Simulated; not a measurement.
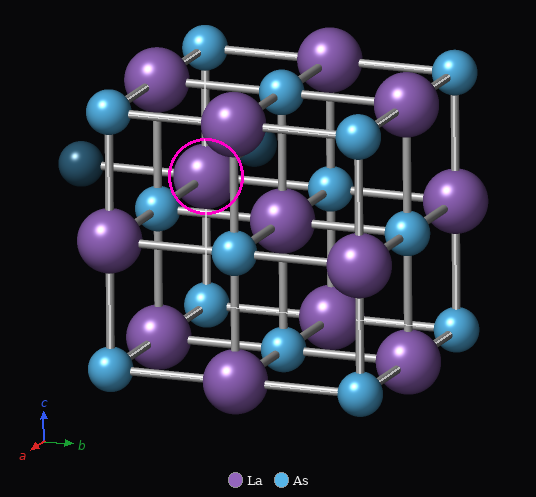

Ball-and-stick drawing of the structure, looking slightly off an axis. The lines enclose the drawn cell (a repeat of the simulation cell); boundary atoms appear with their images. The neighbours of the ringed atom that lie outside the box are added in fainter colours.

Unit-cell dimensions: a = 6.20 Å, b = 6.20 Å, c = 6.20 Å, α = 90.00°, β = 88.85°, γ = 90.00°.

The bonds drawn are As–La up to 3.90 Å (cut-off distances).

### Work out the formula from the picture.

LaAs. The cell holds 4 La, 4 As, counting shared atoms by their share.

### What is the environment of the ringed atom?

It is a lanthanum atom, bonded to six As in an octahedral arrangement at about 3.1 Å.

### In how many dimensions do the bonds extend?

The bonds build a three-dimensional framework.

### Name the symmetric structure of which this is a distorted version.

Strictly the space group is Immm (No. 71, within 0.01 Å). It is a distorted form of a face-centred cubic structure, space group Fm-3m (No. 225) within 0.25 Å: rock salt (NaCl type).

Origin of the cell: a structure type known for this compound. The cell was then strained or its atoms displaced on purpose. It was run through an electronic-structure code as a DFT input.

Timing: the PBE single point behind this (2 atoms in its input) took 3 s on 2 threads of Intel Xeon Platinum 8488C (Sapphire Rapids), with a peak memory of 0.51 GiB. The command was `dft run input.yaml --threads 2 --pin off --max-ram 3072MiB --backend cpu --events-out ev --progress --plain --runs-dir out`. The host was shared, so the time is rough. The program was a development build.
